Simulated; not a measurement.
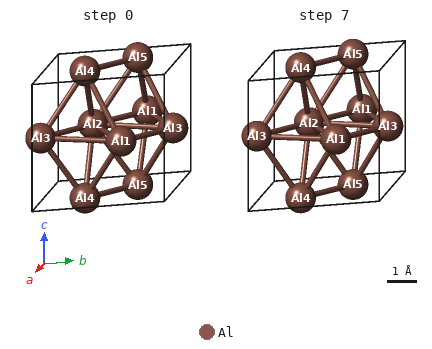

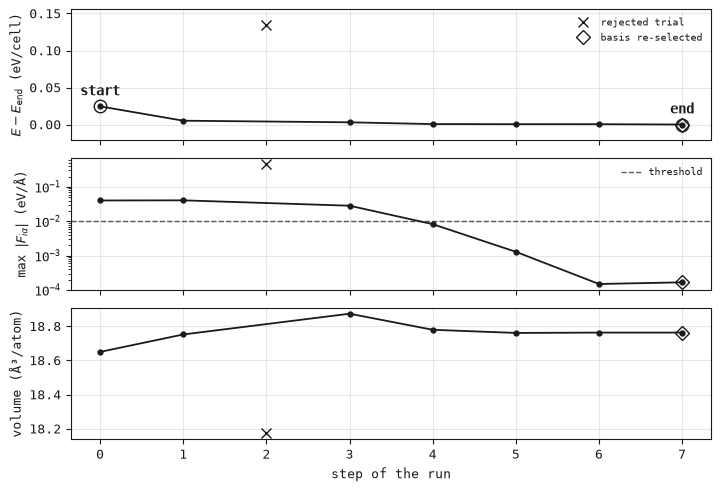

First and last geometry of a relaxation of a crystal of Al (built on the random type), with the history of the run. A ball-and-stick model of the cell of the calculation, seen slightly off an axis.

Case: random cell with space group P3 (No. 143).

Level of theory: DFT PBE, scalar-relativistic, plane waves, PAW. Set-up: plane-wave cutoff 420 eV; k-point mesh 9 × 9 × 8; occupations gaussian; smearing width 0.1 eV; no spin polarisation; cell and atoms relaxed; force threshold 0.01 eV/Å; at most 80 steps.

**What do the curves and the structures tell?**

It converged. The largest moves relative to the cell, 0.019 Å, are those of Al1, Al2 and Al3. Al2 goes along [1 1 0]. Cell: a = b 4.874 → 4.826 Å (−1.0 %), c 4.533 → 4.651 Å (+2.6 %). Volume +0.6 %. Among the contacts that change: Al1–Al2 2.840 → 2.795 Å, Al1–Al4 2.797 → 2.831 Å, Al4–Al5 2.814 → 2.786 Å, Al1–Al2 (another image) 2.762 → 2.768 Å. The space group stays P-62m (No. 189). Over 5 accepted moves (7 points after the start) the energy falls by 24.5 meV per cell of the calculation. Largest force component: 0.04 eV/Å at the start, 0.00017 eV/Å at the end. Pressure: 0.30 GPa at the start and 0.01 GPa at the end. The line search rejected the trial step at point 2 of the run, counted from 0. The SCF was repeated once at an unchanged geometry on a basis and grid sized afresh for the cell, which shifted the energy by 0.4 meV per cell of the calculation at most.

Time and hardware: the PBE cell relaxation behind this (5 atoms in its input) took 69 s (wall time) on one thread (processor not recorded). The program was a development build.
